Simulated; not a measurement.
Given this structure, coordinates from a relaxation with the program, DFT PBE, scalar-relativistic, plane waves, PAW; the starting structure was generated, so it need not be a known form of this composition, written in its standard cell:

```xyz
4
Lattice="3.8106 0.0000 0.0000 0.0000 3.8106 0.0000 0.0000 0.0000 3.8106" Properties=species:S:1:pos:R:3 pbc="T T T"
Ru    1.9053    0.0000    0.0000
Ru    1.9053    1.9053    1.9053
Ru    0.0000    0.0000    1.9053
Ru    0.0000    1.9053    0.0000
```

> Predict the [111] zone-axis pattern (120 kV, kinematic, B = 0.5 Å²).

The spots form a hexagonal net with both shortest vectors at d = 1.35 Å, 60.0° apart. They are -2 2 0 and -2 0 2. The pattern has symmetry 6mm. The lattice centring (F) removes all reflections that break h + k = 2n, h + l = 2n.

Strongest reflections with d > 0.80 Å, one of each family (|F|² from tabulated Gaussian fits of the electron scattering factors, times a small damping for the curvature of the Ewald sphere):

```tsv
hkl	d (Å)	I (strongest = 100)
2 0 -2	1.347	100
```

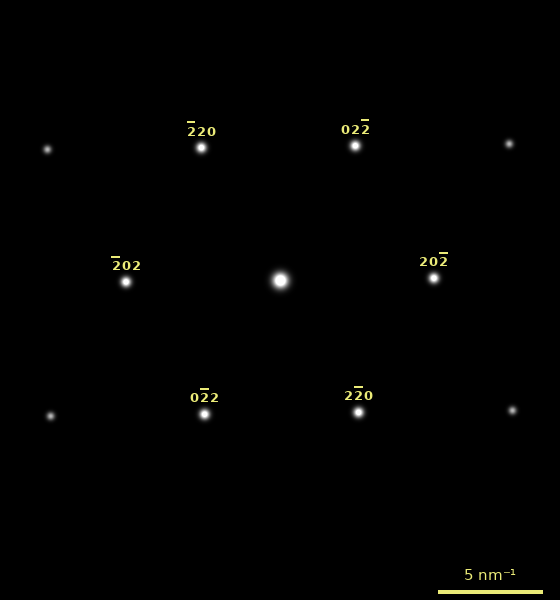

Calculated pattern, seen from the source side with [111] pointing towards the source.

Cost: the PBE cell relaxation behind this took 5.4 s of wall time on 4 threads (processor not recorded). The program was a development build.
